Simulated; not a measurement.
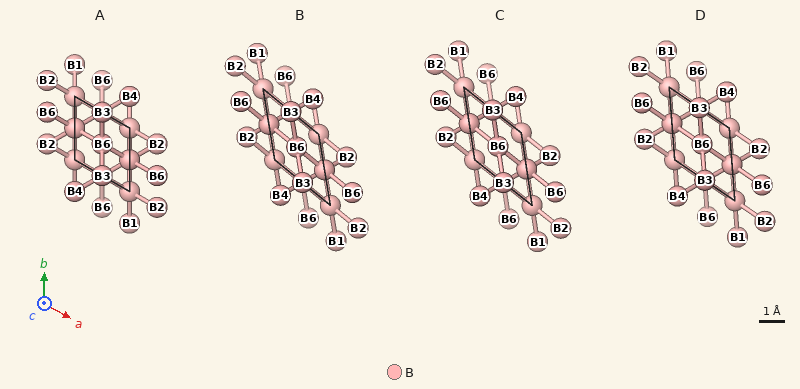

4 geometries from one relaxation of a crystal of B (a generated structure, set up in Ccce) (coarse preliminary run), in shuffled order. Style: ball-and-stick. Shown: the cell of the calculation, along the c axis.

Theory: DFT PBE, scalar-relativistic, plane waves, PAW. Settings: plane-wave cutoff 420 eV; k-point mesh 6 × 6 × 4; occupations gaussian; smearing width 0.1 eV; no spin polarisation; cell and atoms relaxed; force threshold 0.04 eV/Å; at most 70 steps.

> Put them in the order of the run, from the start to the converged end.

A, D, C, B. They are steps 0, 4, 7, 16, at +2.816 eV per cell of the calculation, +0.930 eV per cell of the calculation, +0.385 eV per cell of the calculation relative to the last. The largest moves relative to the cell, 0.16 Å, are those of B atoms. The drawn cell changes as follows: a = b 2.636 → 2.988 Å (+13.4 %), c 6.251 → 6.885 Å (+10.1 %), γ 120.0° → 138.6°; the volume changes by +8.1 %. Among the contacts that change: B–B 2.636 → 2.113 Å, B–B 1.680 → 1.808 Å. Bond angles that change, for instance: B–B–B 103.3° → 71.5°, B–B–B 94.4° → 77.4°, B–B–B 133.8° → 145.7°. The space group stays Ccce (No. 68). After 14 accepted moves (16 points after the start) the energy has fallen by 2.816 eV per cell of the calculation. Largest force component: 0.059 eV/Å at the start, 0.0086 eV/Å at the end. Pressure: 52.69 GPa at the start and 0.03 GPa at the end. The SCF was repeated twice at an unchanged geometry on a basis and grid sized afresh for the cell, which shifted the energy by 98.1 meV per cell of the calculation at most. The run took 27 s on 1 thread of Arm Neoverse V1, with other jobs on the host, peak memory 0.3 GiB.

Limits of the set-up: the k-point mesh is coarse for a cell with partly filled bands.
